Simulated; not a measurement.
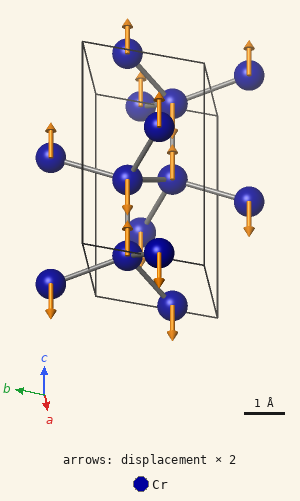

A relaxation of crystalline Cr (built on the lonsdaleite_194 type) (coarse preliminary run). The starting structure is drawn; orange arrows show the displacements (the part carried along by the change of the cell is left out), magnified 2 times.

The picture is a ball-and-stick view of the cell of the calculation, seen from a free direction.

Case: lonsdaleite type (P6_3/mmc, No. 194).

Theory: DFT PBEsol, scalar-relativistic, plane waves, PAW. Set-up: plane-wave cutoff 420 eV; k-point mesh 6 × 6 × 4; occupations gaussian; smearing width 0.1 eV; no spin polarisation; cell and atoms relaxed; force threshold 0.04 eV/Å; at most 70 steps.

> Describe the change and its energy.

After 19 accepted moves (24 points after the start) the energy has fallen by 6.873 eV per cell of the calculation. Largest force component: 0.67 eV/Å at the start, 0.011 eV/Å at the end. The pressure goes from 25.81 to 0.05 GPa. The line search rejected the trial steps at points 12, 18 of the run, counted from 0. The SCF was repeated 3 times at an unchanged geometry on a basis and grid sized afresh for the cell, which shifted the energy by 0.642 eV per cell of the calculation at most. The largest moves relative to the cell, 0.49 Å, are those of Cr atoms. The volume changes by −12.3 %, with a = b 3.340 → 2.583 Å (−22.7 %), c 5.511 → 8.080 Å (+46.6 %). Among the contacts that change: Cr–Cr 3.340 → 2.583 Å, Cr–Cr 2.048 → 2.480 Å, Cr–Cr 2.067 → 2.058 Å. The space group stays P6_3/mmc (No. 194). The run took of the order of 50 core-seconds on a shared host.
